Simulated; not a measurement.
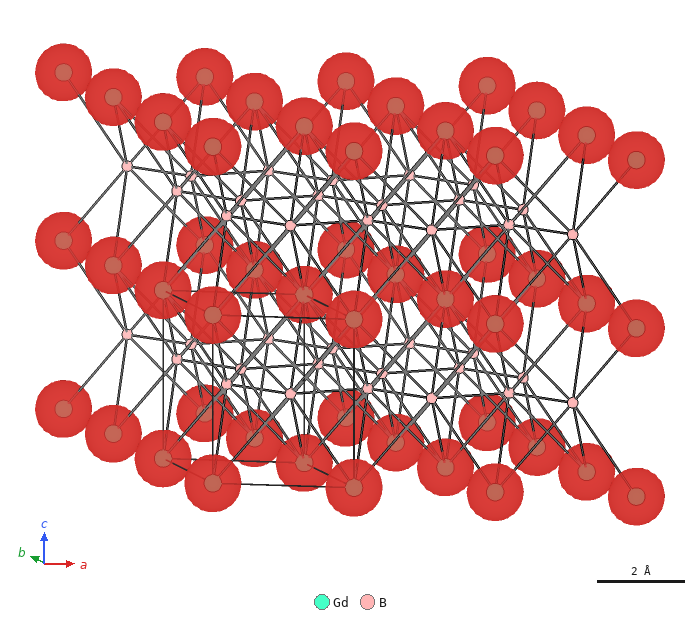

Figure. GdB$_{2}$. Isosurfaces of the magnetisation density (up minus down) at +1.5 (red) and −1.5 e/Å³ (blue), seen slightly off an axis. Sticks mark near contacts.

Space group P6/mmm; a generated structure, not necessarily the stable one; built by placing these elements on a known structure type; spin-polarised.

Theory: DFT PBE, scalar-relativistic, plane waves, PAW.

Core electrons are frozen (PAW), and the valence fields are smoothed inside the atomic spheres.

```
CELL_PARAMETERS angstrom
3.29982 0.00000 0.00000
-1.64991 2.85773 0.00000
0.00000 0.00000 3.94520
ATOMIC_POSITIONS crystal
Gd 0.00000 0.00000 0.00000
B 0.33333 0.66667 0.50000
B 0.66667 0.33333 0.50000
```

> Which atoms carry the moments, and with what signs?

The largest spin moments sit on Gd: +7.0 μB in one cell of 3 atoms: parallel main moments, as the calculation's own cell holds one site of this kind. The cell of the calculation (3 atoms) carries 7.2 μB of net spin moment. Only one sign reaches the isovalue.

The PBE cell relaxation behind this (3 atoms in its input) took 6.6 s on 8 threads of Intel Xeon 6975P-C (Granite Rapids), with a peak memory of 0.55 GiB. The host was shared, so the time is rough. The program was a development build.
